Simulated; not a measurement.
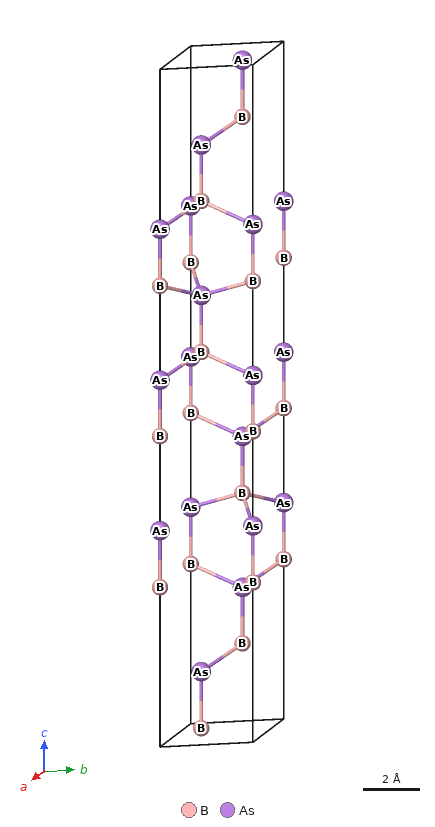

Structure drawing (ball-and-stick), viewed slightly off an axis. The wireframe shows the conventional unit cell. Cell: a = 3.39 Å, b = 3.39 Å, c = 25.13 Å, α = 90.00°, β = 90.00°, γ = 120.00°.

The cell started as a structure type filled with these elements by a generator (whether the compound takes this form wasn't checked). Earlier steps of the study, as a rule a relaxation of our own, may have changed the cell and positions, so they can lie some per cent off the listed ones. It went into a calculation with the program.

> In words:

The stoichiometry is BAs. Space group: R3m (No. 160). Lattice: rhombohedral (trigonal R). Cell content: 9 B, 9 As, that is 9 formula units. Each B atom is coordinated by four As in a tetrahedral arrangement at about 2.1 Å. Each As atom has four B in a tetrahedral arrangement at about 2.1 Å around it. The bonds build a three-dimensional framework.

Theory: DFT PBEsol, scalar-relativistic, plane waves, PAW. Numerical settings: a cutoff energy of 420 eV, k-points about 0.18 Å⁻¹ apart, Gaussian smearing of 0.02 eV, no spin polarisation.

> What is the band gap, if any?

A semiconductor at this level, with a gap of 1.11 eV, indirect.

> List the Bader charges.

B +0.15 e; As -0.15 e.

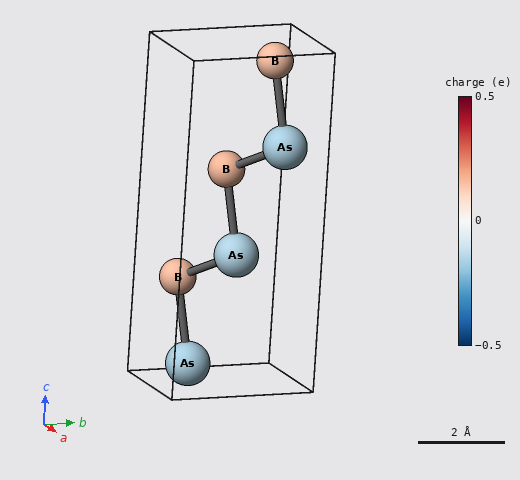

The atoms coloured by those charges. The run's cell of 6 atoms is drawn in a reduced setting, so axes and origin can differ from the first picture.

> Are forces and stress small enough to call this relaxed?

No. The largest force is 0.01 eV/Å. The pressure is -3.5 GPa, so the cell would contract.

Run time: the PBEsol single point behind this (6 atoms in its input) took 76 s on 4 threads of Arm Neoverse V1, with a peak memory of 1.3 GiB. Command: `dft run input.yaml --threads 4 --pin off --max-ram 8192MiB --backend cpu --events-out ev --progress --plain --runs-dir out`. The host was shared, so the time is rough. The program was a development build.
